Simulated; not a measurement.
Geometry relaxation of AlP (part 2 of 2)

The same run, continued: AlP (P6₃mc, 4 atoms in the cell); DFT, PBE, PAW with the program's default frozen-core files, scalar-relativistic, no spin polarisation; cutoff 420 eV, 10×10×6 k-mesh, Fermi–Dirac smearing of 0.08 eV. The structure was built on a prototype by a generator; it need not be a known phase. Its volume is 0.87 times that of the source entry. It belongs to a series of runs on one base structure; here: wurtzite relaxed under pressure, PAW files.

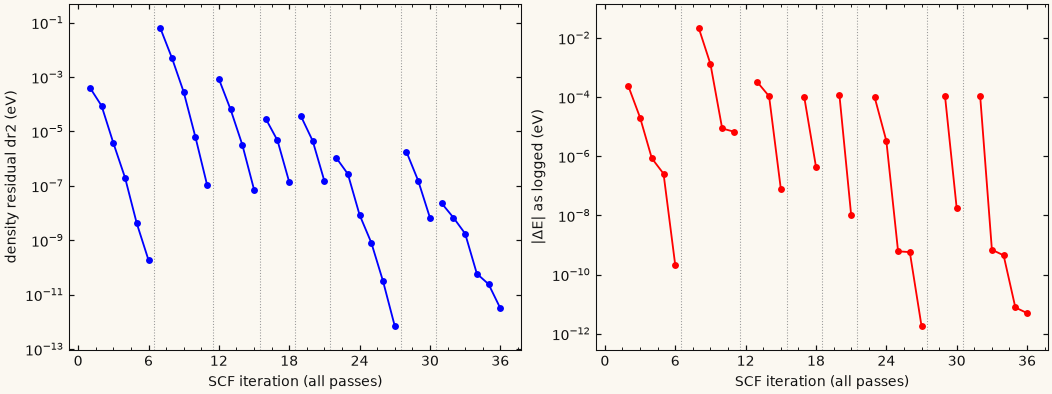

**Figure 1.** Convergence of the self-consistent field: density residual dr2 and size of the energy change against the SCF iteration. The dotted lines part the SCF passes of the relaxation: geometry steps, rejected trials and re-solves on a re-selected basis. The 8 passes take 3 to 6 iterations each, 36 in all.

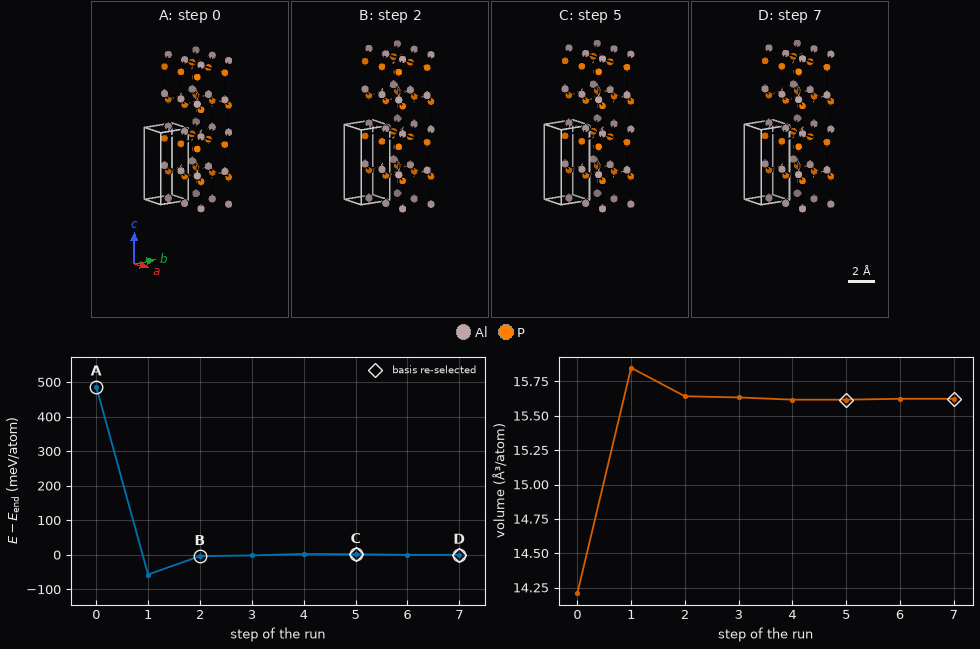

**Figure 2.** Frames of the relaxation (ball-and-stick view of the cell of the calculation, repeated 3 × 2 × 2, seen slightly off an axis) above the curves, on which the letters mark them (the first geometry is step 0 here and step 1 in the log).

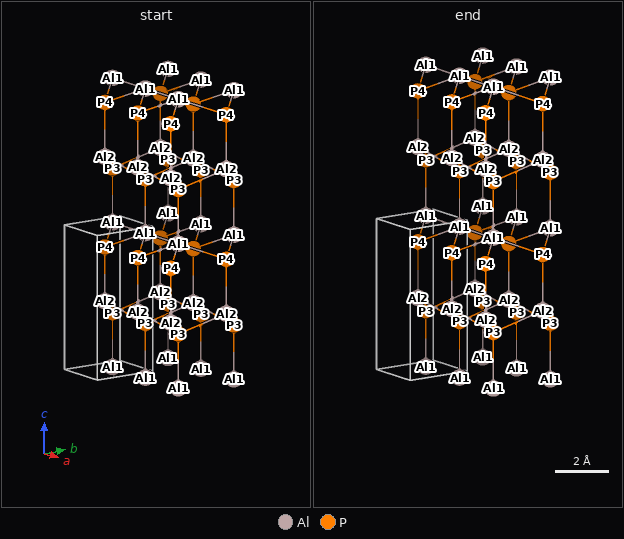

**Figure 3.** Before (left) and after (right) the relaxation, at one scale (ball-and-stick view of the cell of the calculation, repeated 3 × 2 × 2, seen slightly off an axis). After 5 geometry steps the energy has fallen by 487 meV per atom. The largest force component goes from 0.018 to under 0.0001 eV/Å. The pressure goes from 68.65 to 43.00 GPa. 1 further SCF at an unchanged geometry re-selected the plane-wave basis for the new cell. The largest moves relative to the cell, 0.012 Å, are those of Al1, Al2, P3 and P4. By element the largest moves are Al 0.012 Å, P 0.012 Å. Cell: a = b 3.427 → 3.518 Å (+2.6 %), c 5.587 → 5.832 Å (+4.4 %). Volume +10.0 %. Among the contacts that change: Al1–P3 2.101 → 2.168 Å, Al1–P4 2.097 → 2.164 Å. The space group stays P6_3mc (No. 186). The energy change given includes the shifts at the re-selections in mid-walk, which come without any move. A last SCF at the same geometry on a re-selected plane-wave basis shifts the energy by next to nothing (0.0 meV per atom). (Atoms are counted from 1 in the order of the input.)

```
basis re-selected at this cell: Δ(F+E_penalty+E_count) = -6.684e-6 eV, ΔP = -0.000 GPa vs the last step (what re-selecting the basis moved, of the pressure what is left beyond the Pulay correction that the steps carried, after the strain that the cell walked since its last selection, with what the two solves' SCF thresholds leave and, on support functions, any second-order correction that the steps lacked; it is no measure of the basis error at this ecutwfc). This SCF's stress stands 3.73e-3 GPa from its target on what of the cell is left free (relax.cell.stress_tol is 3.00e-2 GPa) and its largest allowed force component is 4.29e-5 eV/Å (relax.f_tol is 5.00e-3 eV/Å): within both
SCF converged after 6 iterations
Free energy (F): -2586.653174 eV
Harris-Foulkes:  -2586.653174 eV  (|F-HF|=4.55e-13)
Internal energy: -2586.653168 eV  (E = F + TS)
E sigma→0 (E₀):  -2586.653171 eV
Entropy (-TS):   -0.000006 eV (-0.002 meV/atom)
Fermi energy:    8.821164 eV
--- Per-component energies (eV) ---
  E_band       = 44.324833
  E_kinetic    = 207.514425
  E_local      = -126.341714  (includes V_loc(G=0)·N_el)
  E_nonlocal   = 96.000901
  E_hartree    = 41.021972
  E_xc         = -210.874563
  E_vxc        = -190.124872  (∫ρ·V_xc dr)
  E_paw        = -2076.307323  (= ΣΔE_a)
  E_vpaw       = -24.767849  (= ΣTr[D̂ρ^β])
  E_aug_tail   = -0.000000  (compensation charges beyond the density's cutoff)
  E_ewald      = -517.666866
  E_smearing   = -0.000006  (= −TS)
  E_closure    = -0.000000  (closes the sum)
  Σ components = -2586.653174   (vs F -2586.653174, Δ=0.00e0)
--- Forces (eV/Å), atoms counted from 1 ---
  atom   1  Al     0.00000000     0.00000000     0.00004968
  atom   2  Al    -0.00000000    -0.00000000     0.00004968
  atom   3  P     -0.00000000    -0.00000000    -0.00003615
  atom   4  P      0.00000000     0.00000000    -0.00003615
  max |Σ_I F_I| component: 2.71e-5 eV/Å
--- Stress (GPa, compression-positive) ---
       43.000516       0.000000      -0.000000
        0.000000      43.000516      -0.000000
       -0.000000      -0.000000      43.003728
  P = ⅓ Tr σ = 43.0016 GPa (430.016 kbar)
--- Band table (eV; the first three rows and the last of 56) ---
  k-point 0: bands = ["-5.3160", "-2.9416", "0.9783", "6.9922", "6.9922", "7.8151", "8.1298", "8.1298", "11.4552", "12.5811", "12.5811", "12.7793"]
  k-point 1: bands = ["-5.2156", "-3.2357", "1.4554", "7.0555", "7.0555", "7.1226", "8.0377", "8.0377", "11.5545", "12.5893", "12.5893", "12.9958"]
  k-point 2: bands = ["-4.9194", "-3.8422", "2.6024", "5.6671", "7.2363", "7.2363", "7.7998", "7.7998", "11.8418", "12.7089", "12.7089", "12.7618"]
  k-point 55: bands = ["-2.1616", "-2.1616", "1.8152", "1.8152", "3.5447", "3.5447", "6.4473", "6.4473", "11.3029", "11.3029", "12.7602", "12.7602"]
--- Relaxed structure (6 steps of the walk, 6 accepted, 2 SCFs on fresh bases) ---
  F+E_penalty+E_count = -2586.65317393 eV   max|allowed force component| = 4.291e-5 eV/Å   (the final SCF, on the basis selected at the relaxed cell)
  cell:  # Å, volume = 62.4945 Å³
    - [3.5175246726660863, 2.962672576890712e-11, -2.1194368072538822e-17]
    - [-1.7587623363587008, 3.0462657249525593, 1.0306886154133364e-17]
    - [-3.454681995868557e-17, -5.463876071904654e-19, 5.832255583427322]
  atoms:
    - { symbol: Al, position: [0.3333333333333334, 0.6666666666666667, 0.0021065002314028265] }
    - { symbol: Al, position: [0.6666666666666667, 0.33333333333333337, 0.5021065002314029] }
    - { symbol: P, position: [0.3333333333333334, 0.6666666666666667, 0.3738934997685972] }
    - { symbol: P, position: [0.6666666666666667, 0.33333333333333337, 0.8738934997685973] }
```

**Trajectory as extended XYZ (Å, eV, eV/Å), 8 frames, from step=1 to step=8**
```
4
Lattice="3.4274 0.0000 0.0000 -1.7137 2.9682 0.0000 0.0000 0.0000 5.5866" Properties=species:S:1:pos:R:3:forces:R:3 step=1 energy=-2584.70514 pressure_GPa=68.65
Al    0.0000    1.9788    0.0000    0.0000   0.0000  -0.0178
Al    1.7137    0.9894    2.7933    0.0000   0.0000  -0.0178
P     0.0000    1.9788    2.1006    0.0000   0.0000   0.0178
P     1.7137    0.9894    4.8939    0.0000   0.0000   0.0178
4
Lattice="3.5432 0.0000 0.0000 -1.7716 3.0685 0.0000 0.0000 0.0000 5.8309" Properties=species:S:1:pos:R:3:forces:R:3 step=2 energy=-2586.88114 pressure_GPa=39.66
Al    0.0000    2.0457    0.0056    0.0000   0.0000   0.0406
Al    1.7716    1.0228    2.9211    0.0000   0.0000   0.0406
P     0.0000    2.0457    2.1868    0.0000   0.0000  -0.0405
P     1.7716    1.0228    5.1022    0.0000   0.0000  -0.0405
4
Lattice="3.5247 0.0000 0.0000 -1.7624 3.0525 0.0000 0.0000 0.0000 5.8152" Properties=species:S:1:pos:R:3:forces:R:3 step=3 energy=-2586.66879 pressure_GPa=42.66
Al    0.0000    2.0350    0.0076    0.0000   0.0000   0.0410
Al    1.7624    1.0175    2.9152    0.0000   0.0000   0.0410
P     0.0000    2.0350    2.1789    0.0000   0.0000  -0.0410
P     1.7624    1.0175    5.0866    0.0000   0.0000  -0.0410
4
Lattice="3.5216 0.0000 0.0000 -1.7608 3.0498 0.0000 0.0000 0.0000 5.8223" Properties=species:S:1:pos:R:3:forces:R:3 step=4 energy=-2586.65998 pressure_GPa=42.77
Al    0.0000    2.0332    0.0101    0.0000   0.0000   0.0026
Al    1.7608    1.0166    2.9213    0.0000   0.0000   0.0026
P     0.0000    2.0332    2.1790    0.0000   0.0000  -0.0027
P     1.7608    1.0166    5.0902    0.0000   0.0000  -0.0027
4
Lattice="3.5175 0.0000 0.0000 -1.7588 3.0463 0.0000 0.0000 0.0000 5.8298" Properties=species:S:1:pos:R:3:forces:R:3 step=5 energy=-2586.64270 pressure_GPa=43.00
Al    0.0000    2.0308    0.0120    0.0000   0.0000   0.0006
Al    1.7588    1.0154    2.9269    0.0000   0.0000   0.0006
P     0.0000    2.0308    2.1800    0.0000   0.0000  -0.0006
P     1.7588    1.0154    5.0950    0.0000   0.0000  -0.0006
4
Lattice="3.5175 0.0000 0.0000 -1.7588 3.0463 0.0000 0.0000 0.0000 5.8298" Properties=species:S:1:pos:R:3:forces:R:3 step=6 energy=-2586.64628 pressure_GPa=43.10
Al    0.0000    2.0308    0.0120    0.0000   0.0000   0.0007
Al    1.7588    1.0154    2.9269    0.0000   0.0000   0.0007
P     0.0000    2.0308    2.1800    0.0000   0.0000  -0.0007
P     1.7588    1.0154    5.0950    0.0000   0.0000  -0.0007
4
Lattice="3.5175 0.0000 0.0000 -1.7588 3.0463 0.0000 0.0000 0.0000 5.8323" Properties=species:S:1:pos:R:3:forces:R:3 step=7 energy=-2586.65317 pressure_GPa=43.00
Al    0.0000    2.0308    0.0123    0.0000   0.0000   0.0000
Al    1.7588    1.0154    2.9284    0.0000   0.0000   0.0000
P     0.0000    2.0308    2.1806    0.0000   0.0000   0.0000
P     1.7588    1.0154    5.0968    0.0000   0.0000   0.0000
4
Lattice="3.5175 0.0000 0.0000 -1.7588 3.0463 0.0000 0.0000 0.0000 5.8323" Properties=species:S:1:pos:R:3:forces:R:3 step=8 energy=-2586.65317 pressure_GPa=43.00
Al    0.0000    2.0308    0.0123    0.0000   0.0000   0.0001
Al    1.7588    1.0154    2.9284    0.0000   0.0000   0.0001
P     0.0000    2.0308    2.1806    0.0000   0.0000   0.0000
P     1.7588    1.0154    5.0968    0.0000   0.0000   0.0000
```

This output came from the following input.

**Input file**
```yaml
crystal:
  lattice:
    - [3.4273799015, 0.0, 0.0]
    - [-1.7136899508, 2.9681980631, 0.0]
    - [0.0, 0.0, 5.5866292395]
  atoms:
    - { symbol: Al, position: [0.3333333333, 0.6666666667, 0.0] }
    - { symbol: Al, position: [0.6666666667, 0.3333333333, 0.5] }
    - { symbol: P, position: [0.3333333333, 0.6666666667, 0.376] }
    - { symbol: P, position: [0.6666666667, 0.3333333333, 0.876] }
kpoints:
  mp_grid: { grid: [10, 10, 6] }
scf:
  occupations: { method: fermi_dirac, width: 0.08 }
hamiltonian:
  xc: pbe
  pseudopotentials: { kind: paw }
output:
  forces: true
  stress: true
  eigenvalues: true
relax:
  f_tol: 0.005
  max_steps: 40
  cell: { p_target: 43.0, stress_tol: 0.03 }
```

Run as:
```bash
dft run input.yaml --threads 1 --pin off --max-ram 3584MiB --backend cpu --events-out ev --progress --plain --runs-dir out
```

**Results in brief**

| quantity | value |
| --- | --- |
| outcome | converged |
| space group (tolerance 0.01 Å) | P6₃mc (186) |
| electrons treated | 16 |
| free energy | −2586.6532 eV |
| Fermi energy | 8.821 eV |
| pressure | 43.00 GPa |
| final volume | 62.49 Å³ |
| largest force (length of the vector) at the end | under 0.001 eV/Å |
| final cell | a = 3.518 Å, b = 3.518 Å, c = 5.832 Å, α = 90.00°, β = 90.00°, γ = 120.00° |
| hardware | 1 thread of Intel Xeon (Granite Rapids), 64 GiB of memory available, shared host |
| wall time | 17 s |
| peak memory | 0.39 GiB |

**Remarks**

The cell was relaxed to the target pressure of the input; what is minimised is then the enthalpy E + pV.
